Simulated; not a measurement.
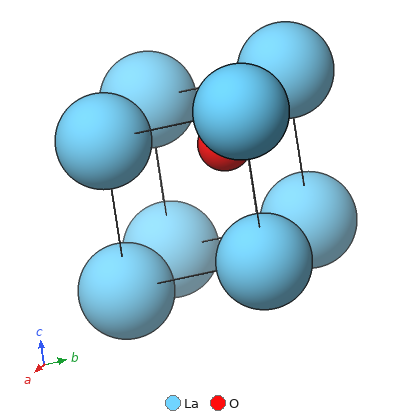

View slightly off an axis, drawn as a spheres-only model. Lines trace the edges of the simulation cell.

Full input:
```yaml
crystal:
  lattice:
    - [1.9863994368, 1.1468482495, 3.3340125907]
    - [-1.9863994368, 1.1468482495, 3.3340125907]
    - [0.0, -2.2936964991, 3.3340125907]
  atoms:
    - { symbol: La, position: [0.9920493536, 0.9920493536, 0.9920493536] }
    - { symbol: O, position: [0.7579499964, 0.7579499964, 0.7579499964] }
basis:
  ecutwfc: 420
kpoints:
  mp_grid: { grid: [18, 18, 18] }
  band_path:
    path:
      - [[0.0, 0.0, 0.0], [-0.5, -0.5, -0.5], [-0.5, -0.24555017, -0.75444983]]
      - [[-0.24555017, 0.24555017, -0.5], [0.0, 0.0, -0.5], [0.0, 0.0, 0.0], [0.0, 0.37277508, -0.37277508]]
      - [[-0.37277508, 0.0, -0.62722492], [-0.5, 0.0, -0.5], [0.0, 0.0, 0.0]]
    npoints: 14
hamiltonian:
  xc: pbe
scf:
  occupations: { method: gaussian, width: 0.1 }
  n_extra_bands: 6
output:
  forces: true
  stress: true
  eigenvalues: true
  populations: true
  dos: { projected: true, de: 0.02, nscf_kmesh: { grid: [22, 22, 22] } }
  bader: true
  write_density: true
  write_potential: true
  elf: true
  volumetric_format: npy
```
Run as:
```sh
dft run input.yaml --threads 1 --pin off --max-ram 2048MiB --backend cpu --events-out ev --progress --plain --runs-dir out
```

Computational set-up: DFT PBE, scalar-relativistic, plane waves, PAW, a cutoff energy of 420 eV, the zone sampled with 18×18×18 points, Gaussian smearing of 0.1 eV, no spin polarisation.

What net charge does each kind of atom have (Bader)?

Answer. La +1.43 e; O -1.41 e.

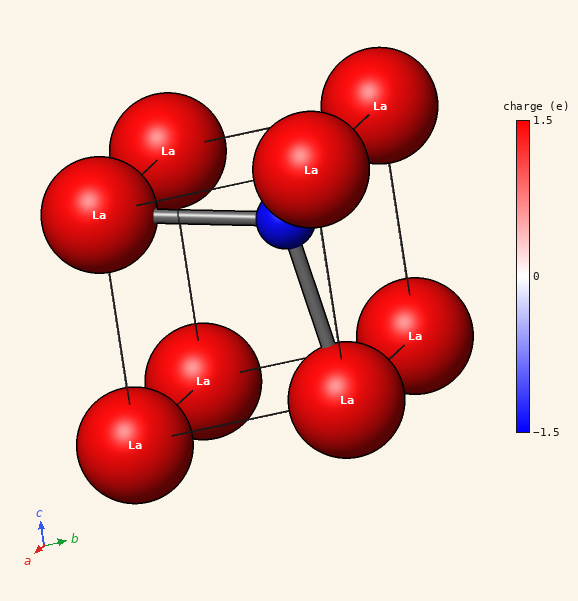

The atoms coloured by those charges.

It derives from a structure type filled with these elements by a generator (whether the compound takes this form wasn't checked). Earlier steps of the study may have refined or changed the cell and positions. It went into a calculation with the program.

The PBE single point behind this (2 atoms in its input) took 1.8 min on one thread of Arm Neoverse V1, with a peak memory of 0.72 GiB. The host was shared, and the program was a development build.
